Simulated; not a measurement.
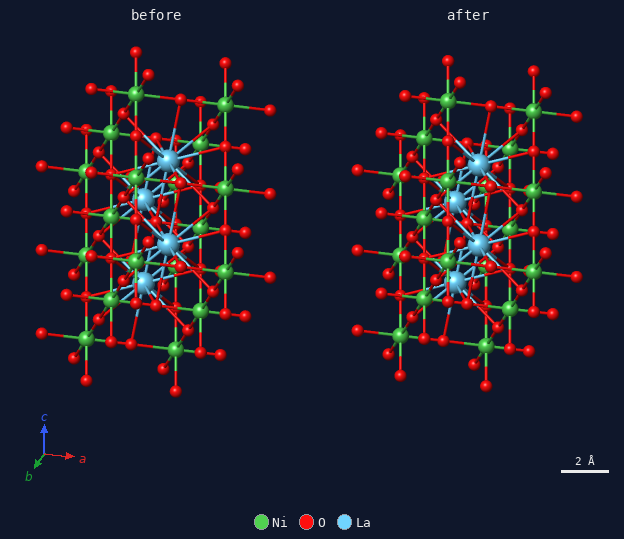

The structure of a crystal of LaNiO$_{3}$ (a generated structure, set up in Pm-3m) before (left) and after (right) a relaxation, at one scale.

The picture is a ball-and-stick view of the cell of the calculation, repeated 1 × 2 × 2 with one cell outlined, seen from a free direction.

The start is a swapped structure (perovskite).

Theory: DFT, PAW plane waves, PBEsol+U. Set-up: plane-wave cutoff 420 eV; k-point mesh 6 × 6 × 6; occupations gaussian; smearing width 0.0501 eV; collinear spin; U = 5.14 eV on Ni d; cell and atoms relaxed; force threshold 0.03 eV/Å; at most 40 steps.

What changed between the two?

No atom moves by more than 0.005 Å relative to the cell. The volume changes by −11.8 %, with a = b = c 3.973 → 3.811 Å (−4.1 %). Among the contacts that change: La–Ni 3.441 → 3.300 Å, La–O 2.810 → 2.695 Å, Ni–O 1.987 → 1.905 Å. The space group stays Pm-3m (No. 221). After 4 accepted moves (6 points after the start) the energy has fallen by 91.8 meV per atom. All forces vanish by symmetry, so only the cell relaxes. Pressure: −17.66 GPa at the start and −0.01 GPa at the end. At 2 points the geometry stayed and the basis and grid were re-selected for the new cell (energy shift of 3.5 meV per atom at most each time).

Run time: the run behind this (5 atoms in its input) needed 43 s (wall time) on 2 threads of Arm Neoverse V1, with a peak memory of 0.46 GiB. Launch command: `dft run input.yaml --threads 2 --pin off --max-ram 4096MiB --backend cpu --events-out ev --progress --plain --runs-dir out`. The host was shared, so the time is rough. The program was a development build.
